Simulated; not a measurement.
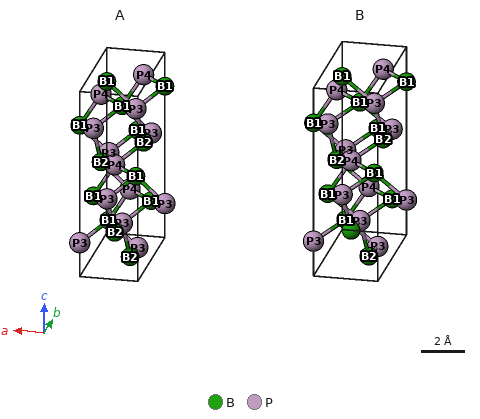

Two geometries of solid BP (a generated structure, set up in Fdd2) (coarse preliminary run), drawn at one scale. One is the start of a relaxation, the other its converged end. A ball-and-stick model of the conventional cell (4 times the calculation's cell), seen from a free direction. Lengths and directions refer to the drawn axes.

Method: DFT PBE, scalar-relativistic, plane waves, PAW. Settings: plane-wave cutoff 420 eV; k-point mesh 8 × 8 × 8; occupations gaussian; smearing width 0.1 eV; no spin polarisation; cell and atoms relaxed; force threshold 0.04 eV/Å; at most 70 steps.

### Which geometry has the lower energy?

Structure B is the relaxed one. The energy falls by 258 meV per atom in 5 accepted moves (7 points after the start). Largest force component: 0.15 eV/Å at the start, 0.004 eV/Å at the end. Pressure: 40.55 GPa at the start and 0.02 GPa at the end. The SCF was repeated twice at an unchanged geometry on a basis and grid sized afresh for the cell, which shifted the energy by 4.4 meV per atom at most. The largest moves relative to the cell, 0.026 Å, are those of B1, B2, P3 and P4. P4 goes along +c. By element the largest moves are P 0.026 Å, B 0.026 Å. The drawn cell changes as follows: a 2.783 → 3.085 Å (+10.8 %), b 5.766 → 6.103 Å (+5.8 %), c 9.300 → 9.452 Å (+1.6 %); the volume changes by +19.2 %. Some distances before and after: P3–P3 2.783 → 3.085 Å, B1–P4 1.927 → 2.056 Å, B1–P3 1.872 → 1.967 Å. Bond angles that change, for instance: P4–B2–P4 96.0° → 103.3°, B1–P3–B1 96.0° → 103.3°, P3–B2–P4 96.0° → 92.9°. The space group stays Fdd2 (No. 43). Cost: 14 s on 1 thread of AMD EPYC 9R45 96-Core Processor (Zen 5) (shared host), peak memory 0.45 GiB.
